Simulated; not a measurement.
A structure file:

```xyz
8
Lattice="5.8378 0.0000 0.0000 0.0000 5.8378 0.0000 0.0000 0.0000 5.8378" Properties=species:S:1:pos:R:3 pbc="T T T"
Tb    0.0000    0.0000    2.9189
Se    0.0000    0.0000    0.0000
Tb    0.0000    2.9189    0.0000
Se    0.0000    2.9189    2.9189
Tb    2.9189    0.0000    0.0000
Se    2.9189    0.0000    2.9189
Tb    2.9189    2.9189    2.9189
Se    2.9189    2.9189    0.0000
```

> What does this file describe?

It has the composition TbSe. It belongs to space group Fm-3m (No. 225) and has a face-centred cubic lattice. This arrangement goes by the name rock salt (NaCl type). Counting shared atoms by their share gives 4 Tb, 4 Se, or 8 atoms. Tb is coordinated by six Se in an octahedral arrangement at 2.92 Å. Each Se atom is coordinated by six Tb in an octahedral arrangement at 2.92 Å. The bonds build a three-dimensional framework.

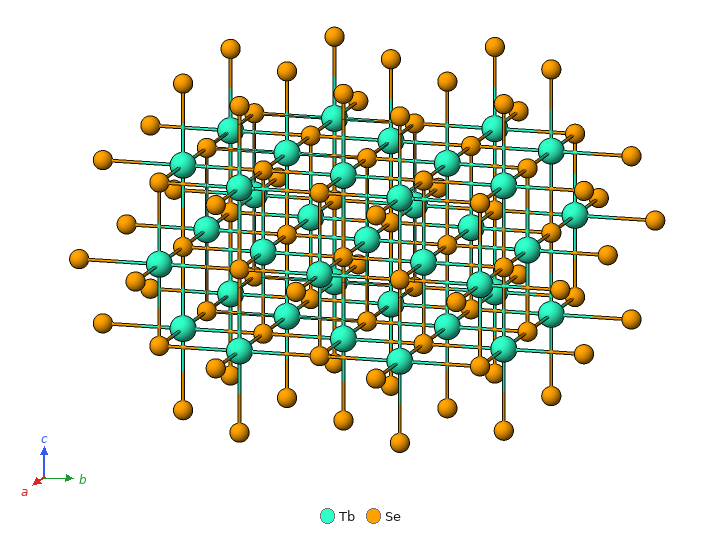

An orthographic ball-and-stick view of the structure, slightly off an axis. A block of 2×2×1 cells is shown, with one conventional unit cell in solid outline. Some neighbours outside the box are added. Colours: terbium teal, selenium orange.

Origin of the cell: a structure type known for this compound. The cell was then strained or its atoms displaced on purpose. It was relaxed at fixed volume with the program, DFT PBE+U, scalar-relativistic, plane waves, PAW.

Time and hardware: the PBE+U fixed-volume relaxation behind this (4 atoms in its input) took 99 s on 2 threads of Arm Neoverse V1, with a peak memory of 1 GiB. Launch command: `dft run input.yaml --threads 2 --pin off --max-ram 2662MiB --backend cpu --events-out ev --progress --plain --runs-dir out`. The host was shared, and the program was a development build.
